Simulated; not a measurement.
The input:

```
crystal:
  lattice:
    - [2.2773087974, 1.3148048472, 7.9396391512]
    - [-2.2773087974, 1.3148048472, 7.9396391512]
    - [0.0, -2.6296096944, 7.9396391512]
  atoms:
    - { symbol: Tl, position: [1.0, 0.0, 0.0] }
    - { symbol: Bi, position: [0.5, 0.5, 0.5] }
    - { symbol: Te, position: [0.2408639345, 0.2408639345, 0.2408639345] }
    - { symbol: Te, position: [0.7591360655, 0.7591360655, 0.7591360655] }
kpoints:
  mp_grid: { grid: [4, 4, 4] }
hamiltonian:
  xc: hse06
scf:
  occupations: { method: fixed }
  n_extra_bands: 5
output:
  forces: true
  stress: true
  eigenvalues: true
```

Launched with:
```bash
dft run input.yaml --threads 4 --pin off --max-ram 3686MiB --backend cpu --events-out ev --progress --plain --runs-dir out
```

Predict the main features of the density of states.

There is a gap; over the k points computed it is 0.76 eV (direct among those points). Within the window shown, the tallest peak of the filled states lies 1.1 eV under the valence-band top, at about 5.8 states per eV and cell.

Spin-orbit coupling is left out, which matters for Bi and others.

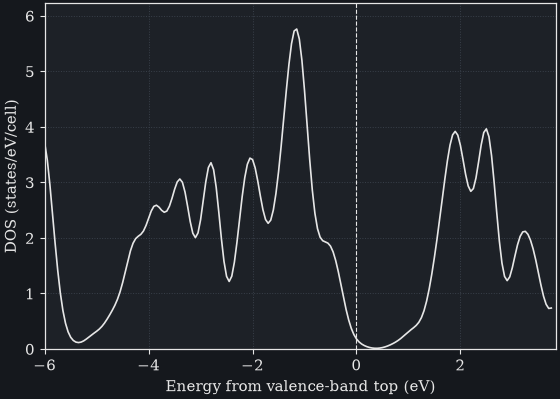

Density of states. Energies are counted from the top of the valence band. The curve is built from the levels of the k mesh with Gaussians 0.4 eV wide, which also blur the band edges.

Run time: the HSE06 single point behind this (4 atoms in its input) took 76 s of wall time on 4 threads (processor not recorded). The program was a development build.
